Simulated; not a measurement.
System: V, space group P6/mmm (No. 191).

The given structure:
```xyz
3
Lattice="4.4364 0.0000 0.0000 -2.2182 3.8421 0.0000 0.0000 0.0000 2.3705" Properties=species:S:1:pos:R:3 pbc="T T T"
V     0.0000    0.0000    0.0000
V     0.0000    2.5614    1.1853
V     2.2182    1.2807    1.1853
```

One of the inputs:
```
crystal:
  lattice:
    - [4.3764620576, 0.0, 0.0]
    - [-2.1882310288, 3.7901273206, 0.0]
    - [0.0, 0.0, 2.3385085116]
  atoms:
    - { symbol: V, position: [0.0, 0.0, 0.0], spin: 1.0 }
    - { symbol: V, position: [0.3333333333, 0.6666666667, 0.5], spin: 1.0 }
    - { symbol: V, position: [0.6666666667, 0.3333333333, 0.5], spin: 1.0 }
hamiltonian:
  xc: r2scan
  pseudopotentials:
    kind: paw
    paw:
      V: "pseudopotentials/V.paw"
basis:
  ecutwfc: 500
  fft_grid_basis: typed
kpoints:
  mp_grid: { grid: [9, 9, 15], shift: [0, 0, 0] }
magnetization:
  spin_polarized: true
scf:
  occupations: { method: fermi_dirac, width: 0.05 }
  lower_state_search: "off"
output:
  stress: true
```

Command:
```bash
dft run input.yaml --threads 2 --pin off --max-ram 6144MiB --backend cpu --events-out ev --progress --plain --runs-dir out
```

How it was computed, with an electronic-structure code: plane-wave DFT, scalar-relativistic PAW made under PBE with cores redone for the functional, no dispersion; the given relaxed cell is scaled uniformly, energy at zero smearing counts from the unscaled cell, pressure at the given Fermi-Dirac smearing is positive in compression. Level: r2SCAN, spin-polarised. The state reached is without moments.

```tsv
setting	value
wave cutoff	500 eV
smearing width	0.05 eV
k mesh	9×9×15
```

V(given) is 13.47 Å³/atom.

Describe the result: the energy change per atom and pressure against V/V(given). The V/V(given) takes the values 0.88, 0.92, 0.96, 1.00, 1.04, 1.08, 1.12.

A third-order Birch–Murnaghan fit gives V0 = 13.43 Å³/atom, B0 = 185 GPa and B′ = 3.9. The energy change per atom is 131 meV at V/V(given) 0.88 and 98 meV at 1.12; the lowest computed point is at V/V(given) 1.00 (0 meV), and no other minimum shows. The pressure falls from 29.46 GPa at V/V(given) 0.88 to −17.12 GPa at 1.12, and changes sign near 1.00.

```json
{"V/V(given)": "0.88", "energy change per atom (meV)": "131", "pressure (GPa)": "29.46"}
{"V/V(given)": "0.92", "energy change per atom (meV)": "53", "pressure (GPa)": "17.54"}
{"V/V(given)": "0.96", "energy change per atom (meV)": "11", "pressure (GPa)": "7.68"}
{"V/V(given)": "1.00", "energy change per atom (meV)": "0", "pressure (GPa)": "-0.41"}
{"V/V(given)": "1.04", "energy change per atom (meV)": "13", "pressure (GPa)": "-7.07"}
{"V/V(given)": "1.08", "energy change per atom (meV)": "47", "pressure (GPa)": "-12.58"}
{"V/V(given)": "1.12", "energy change per atom (meV)": "98", "pressure (GPa)": "-17.12"}
```

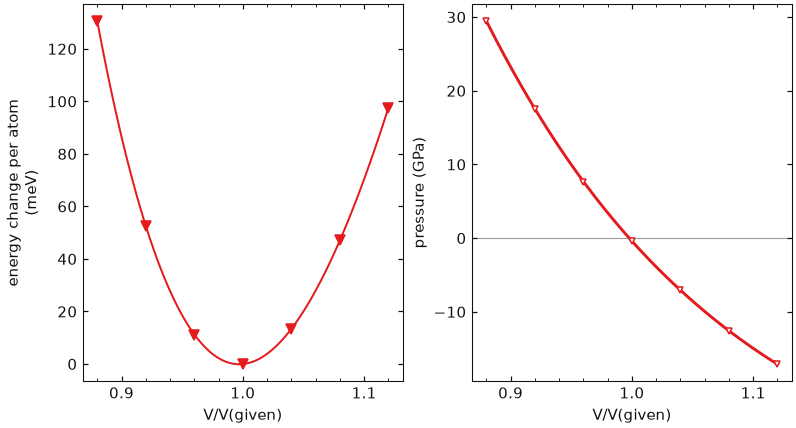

Keep in mind: search for a lower magnetic state is off.

Timing: 7 timed runs behind this (r2SCAN equation of state; inputs of 3 atoms) took 31 to 51 s of wall time each (median 38 s), on 2 threads of Arm Neoverse V2. The hosts were shared with other jobs. The program was a development build.
